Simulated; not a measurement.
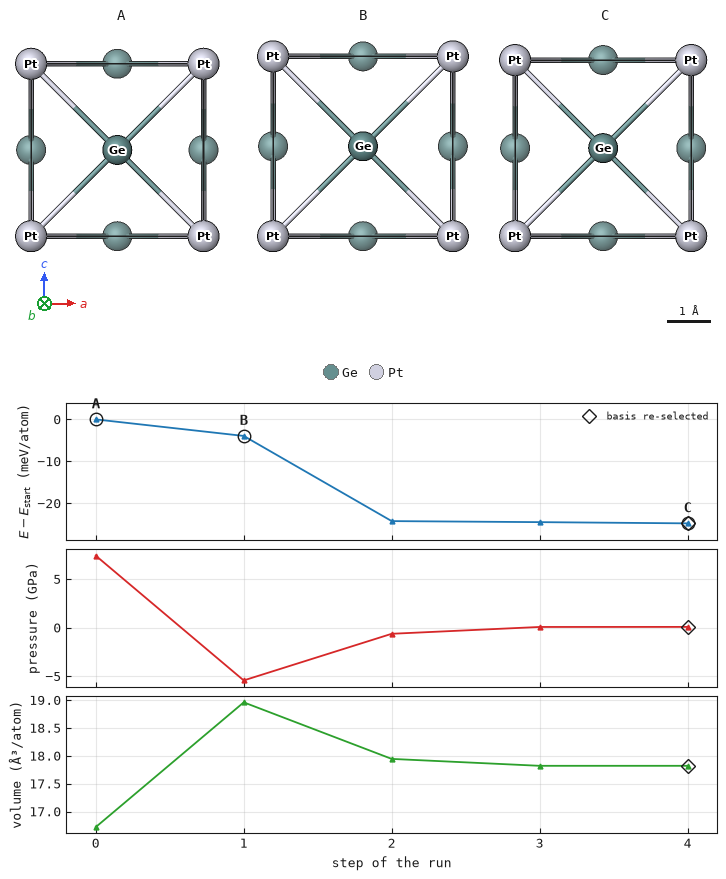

Frames of a relaxation of solid Ge3Pt (built on the Cu3Au (L1_2)_221 type) (coarse preliminary run), marked on the history of the run. The picture is a ball-and-stick view of the cell of the calculation, seen along the b axis.

Case: Cu3Au (L1_2) type (Pm-3m, No. 221).

Method: DFT PBE, scalar-relativistic, plane waves, PAW. Settings: plane-wave cutoff 420 eV; k-point mesh 4 × 4 × 4; occupations gaussian; smearing width 0.1 eV; no spin polarisation; cell and atoms relaxed; force threshold 0.04 eV/Å; at most 70 steps.

**Describe the path.**

The energy falls by 24.8 meV per atom in 3 accepted moves (4 points after the start). All forces vanish by symmetry, so only the cell relaxes. The pressure goes from 7.42 to 0.08 GPa. At 1 point the geometry stayed and the basis and grid were re-selected for the new cell (energy shift of 0.3 meV per atom at most each time). No atom moves by more than 0.005 Å relative to the cell. The drawn cell changes as follows: a = b = c 4.059 → 4.146 Å (+2.1 %); the volume changes by +6.6 %. Some distances before and after: Ge–Pt 2.870 → 2.932 Å. The space group stays Pm-3m (No. 221). Energy changes below include the shifts from bases selected anew. From step 0 to 1: volume +13.4 %, energy −3.9 meV per atom. From step 1 to 4: volume −6.0 %, energy −20.8 meV per atom.

```csv
step,"E − E(0), meV/atom","pressure, GPa","volume, Å³/atom",note
0,0.00,7.42,16.721,
1,-3.94,-5.42,18.961,
2,-24.23,-0.62,17.945,
3,-24.48,0.08,17.821,
4,-24.77,0.08,17.821,"same geometry, new basis"
```

Limits of the set-up: the k-point mesh may be coarse for a cell with partly filled bands.

The PBE cell relaxation behind this (4 atoms in its input) took 8.5 s (wall time) on one thread of Intel Xeon Platinum 8375C (Ice Lake), with a peak memory of 0.4 GiB. Command: `dft run input.yaml --threads 1 --pin off --max-ram 2560MiB --backend cpu --events-out ev --progress --plain --runs-dir out`. The host was shared, and the program was a development build.
